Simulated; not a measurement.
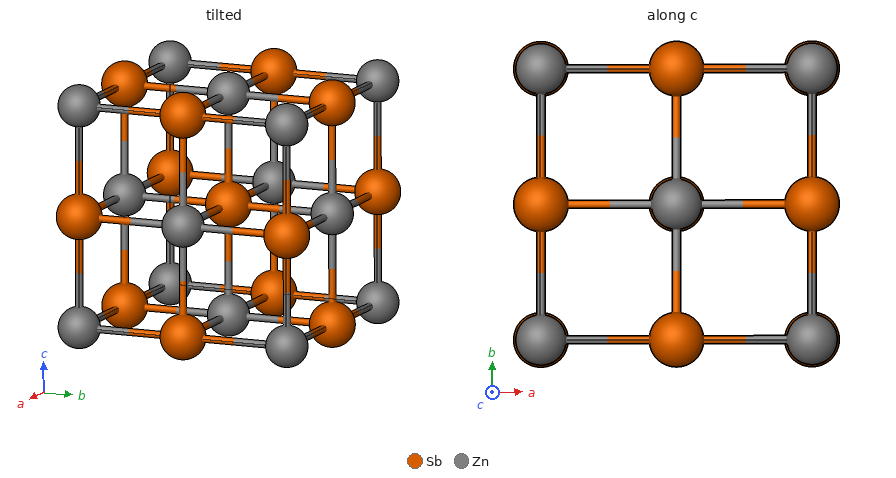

An orthographic ball-and-stick view of the structure, slightly off an axis and along the c axis. The edges of the drawn cell (a repeat of the simulation cell) are marked.

A stick is drawn for Sb–Zn up to 3.39 Å (cut-off distances).

The composition is ZnSb.

Question: Describe the environment of the Sb atoms.

Answer: Each Sb has six Zn in an octahedral arrangement.

Question: How far does the bonding extend?

Answer: The bonds build a three-dimensional framework.

Question: If the small displacements are ignored, what structure is it?

Answer: Strictly the space group is R-3m (No. 166, within 0.01 Å). It is a distorted form of a face-centred cubic structure, space group Fm-3m (No. 225) within 0.25 Å: rock salt (NaCl type).

Provenance: a textbook structure type filled with these elements (whether it is the usual form wasn't checked). This is the structure after a relaxation with the program, DFT r2SCAN, scalar-relativistic, plane waves, PAW.

The r2SCAN cell relaxation behind this (2 atoms in its input) took 16 min (wall time) on one thread of Intel Xeon Platinum 8488C (Sapphire Rapids), with a peak memory of 0.98 GiB. The host was shared, and the program was a development build.
